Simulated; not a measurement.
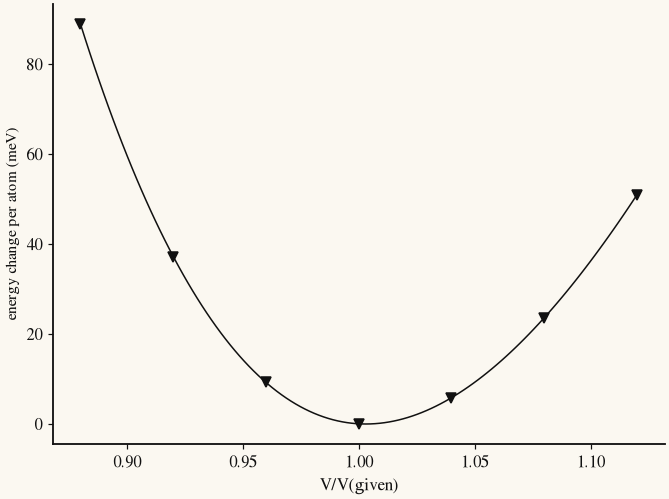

The figure shows the energy change per atom against V/V(given) for Sn, space group P6_3/mmc (No. 194).

Structure:
```yaml
crystal:
  lattice:
    - [3.29851, 0.00000, 0.00000]
    - [-1.64925, 2.85659, 0.00000]
    - [0.00000, 0.00000, 10.90594]
  atoms:
    - { symbol: Sn, position: [0.00000, 0.00000, 0.00000] }
    - { symbol: Sn, position: [0.00000, 0.00000, 0.50000] }
    - { symbol: Sn, position: [0.33333, 0.66667, 0.25000] }
    - { symbol: Sn, position: [0.66667, 0.33333, 0.75000] }
```

How it was computed, with an electronic-structure code: plane-wave DFT, scalar-relativistic PAW made under PBE with cores redone for the functional, no dispersion; the given relaxed cell is scaled uniformly, energy at zero smearing counts from the unscaled cell, pressure at the given Fermi-Dirac smearing is positive in compression. Level: LDA, no spin polarisation.

- wave cutoff: 420 eV
- smearing width: 0.1 eV
- k mesh: 12×12×4

V(given) is 25.69 Å³/atom.

From this curve and the settings, what does the calculation give for the pressure at the same points?

The pressure falls from 10.29 GPa at V/V(given) 0.88 to −4.93 GPa at 1.12, and changes sign near 1.00.

```
V/V(given)  pressure (GPa)
      0.88           10.29
      0.92            6.11
      0.96            2.81
      1.00            0.19
      1.04           -1.90
      1.08           -3.58
      1.12           -4.93
```

Timing: 7 timed runs behind this (inputs of 4 atoms) took 5.3 to 7.1 s of wall time each (median 6 s), on 2 threads (processor not recorded). The program was a development build.
